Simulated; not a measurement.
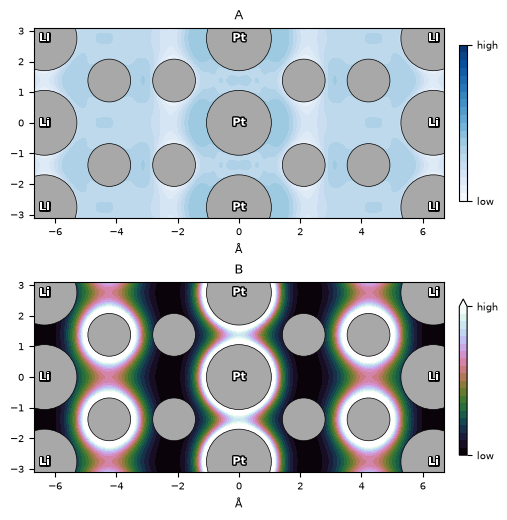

LiPt: 2 fields on the (11̄0) plane of the conventional cell, with unlabelled colour scales. Grey discs cover the atomic cores.

Space group R-3m; started from the random prototype, which need not be the ambient phase; computed without spin polarisation.

Theory: DFT PBE, scalar-relativistic, plane waves, PAW.

The panels show electron localisation function and valence pseudo-density in some order. Assign them.

Answer. Panel A: electron localisation function. Panel B: valence pseudo-density. From the grid: Li–Li (2.76 Å): ρ is about 0.06 e/Å³ halfway; the ELF is about 0.15 at the midpoint; no shared electron pair shows on this line. Pt–Pt (2.76 Å): ρ at the midpoint is about 0.4 e/Å³; the ELF is about 0.30 at the midpoint: no shared electron pair shows on this line.

Time and hardware: the PBE cell relaxation behind this (2 atoms in its input) needed 4.8 min (wall time) on one thread of Arm Neoverse V1, with a peak memory of 1.1 GiB. The host was shared with other jobs. The program was a development build.
